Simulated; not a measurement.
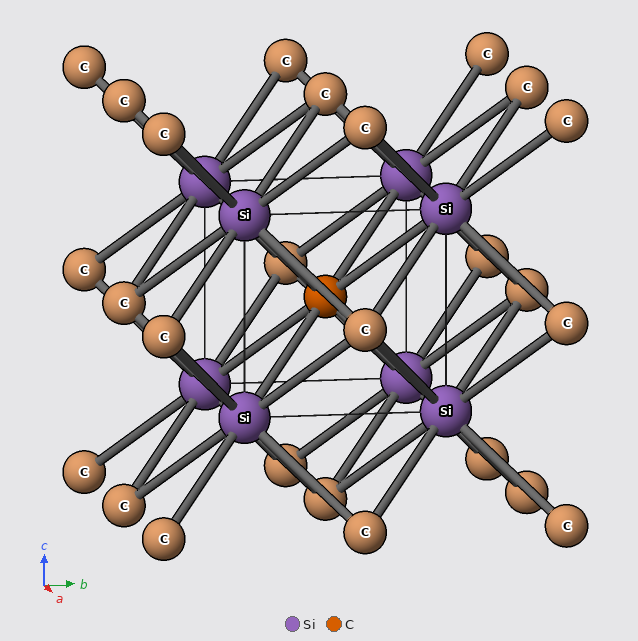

Structure drawing (ball-and-stick), viewed slightly off an axis. Atoms at the boundary of the conventional unit cell (the box) are drawn once for each face, edge or corner they touch. The bonded neighbours beyond the faces are included, in fainter colours.

SiC, space group Pm-3m (No. 221), a = 2.64 Å, b = 2.64 Å, c = 2.64 Å, α = 90.00°, β = 90.00°, γ = 90.00°.

Level of theory: DFT PBEsol, scalar-relativistic, plane waves, PAW. Settings were plane-wave cutoff 420 eV, the zone sampled with 16×16×16 points, Fermi-Dirac smearing of 0.15 eV, no spin polarisation.

Is the electronic structure metallic or gapped?

Answer. No gap: in this calculation bands cross the Fermi level.

State the hydrostatic pressure.

Answer. The computed pressure is -3.6 GPa (stretched: it would shrink).

Provenance: a structure type filled with these elements by a generator (whether the compound takes this form wasn't checked). Earlier steps of the study may have refined or changed the cell and positions. It went into a calculation with the program.

Timing: the PBEsol single point behind this (2 atoms in its input) took 1.3 s of wall time on one thread of Intel Xeon 6975P-C (Granite Rapids), with a peak memory of 0.36 GiB. Command: `dft run input.yaml --threads 1 --pin off --max-ram 1228MiB --backend cpu --events-out ev --progress --plain --runs-dir out`. The host was shared, and the program was a development build.
